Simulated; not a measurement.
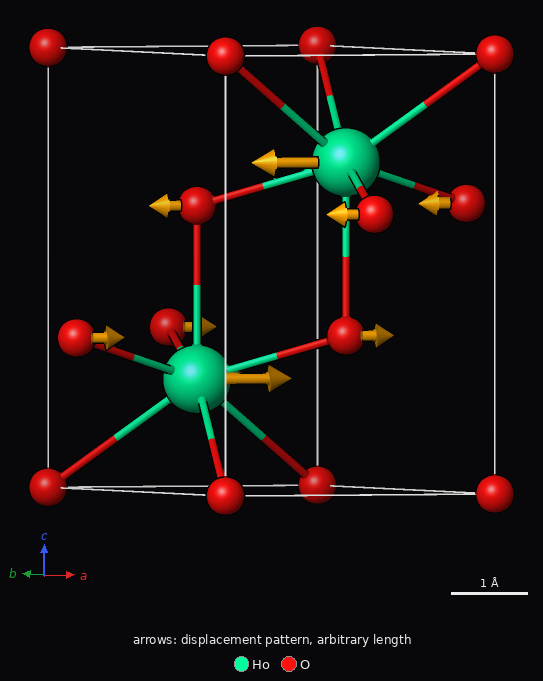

The lowest optical mode of solid Ho₂O₃ (a generated structure), space group P-3m1 (No. 164), at the zone centre. The orange arrows give the relative displacements of the atoms. A ball-and-stick model of the cell of the calculation, seen from a free direction.

Method: DFT PBE, scalar-relativistic, plane waves, PAW; 4f electrons in the core of a trivalent norm-conserving potential. Settings: plane-wave cutoff 690 eV; k-point mesh 6 × 6 × 4; occupations fixed; no spin polarisation.

Frequencies are those without the non-analytic (LO–TO) term.

Is this crystal at a minimum with respect to the drawn distortion?

Yes: this softest mode has a real frequency, and so have all others here. That speaks for this wave vector alone: the rest of the zone isn't judged here. This is the E_g mode (doubly degenerate; one member of the set is drawn) at 100 cm⁻¹, the lowest optical level, Raman-active by symmetry. The O (1a) atoms stay at rest; atoms of one kind move against one another, with no net shift of any sublattice; the kinetic energy is shared as Ho 98 %, O 2 %.

Run time: the PBE phonon run behind this needed 15 min (wall time) on one thread of AMD EPYC (Zen 3), with a peak memory of 1 GiB. Launch command: `dft run input.yaml --threads 1 --pin off --max-ram 2560MiB --backend cpu --events-out ev --progress --plain --runs-dir out`. The host was shared, and the program was a development build.
